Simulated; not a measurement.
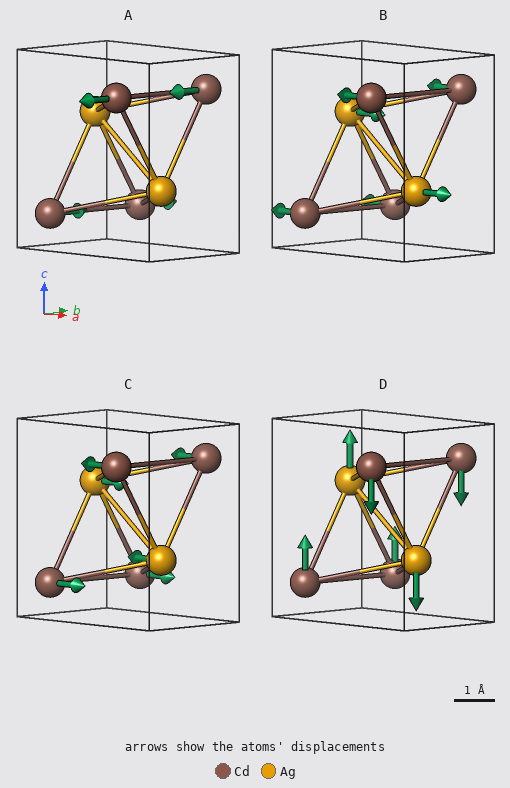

Four optical modes of crystalline CdAg (a generated structure) at the zone centre, in no order. Displacements are drawn as green arrows; their common scale and sign are arbitrary. A ball-and-stick model of the cell of the calculation, seen from a free direction.

Level of theory: DFT PBE, scalar-relativistic, plane waves, PAW. Settings: plane-wave cutoff 420 eV; k-point mesh 10 × 16 × 10; occupations fermi dirac; smearing width 0.15 eV; no spin polarisation.

The frequencies depend somewhat on the k-mesh and the smearing.

Order them from the lowest to the highest frequency (imaginary ones first).

D (50 cm⁻¹), A (73 cm⁻¹), B (111 cm⁻¹), C (145 cm⁻¹). D, A_g: All motion is along c; atoms of one kind move against one another, with no net shift of any sublattice; the kinetic energy is shared as Ag 53 %, Cd 47 %. A, B₃g: All motion is along b; atoms of one kind move against one another, with no net shift of any sublattice. B, B₃u: The Ag sublattice moves against the Cd sublattice, along a; the kinetic energy is shared as Ag 51 %, Cd 49 %. C, B₂g: All motion is along a; atoms of one kind move against one another, with no net shift of any sublattice; the kinetic energy is shared as Cd 54 %, Ag 46 %. The crystal is metallic in this run.

Timing: the PBE phonon run behind this took 45 min of wall time on one thread of Arm Neoverse N1, with a peak memory of 2.4 GiB. Command: `dft run input.yaml --threads 1 --pin off --max-ram 2560MiB --backend cpu --events-out ev --progress --plain --runs-dir out`. The host was shared with other jobs. The program was a development build.
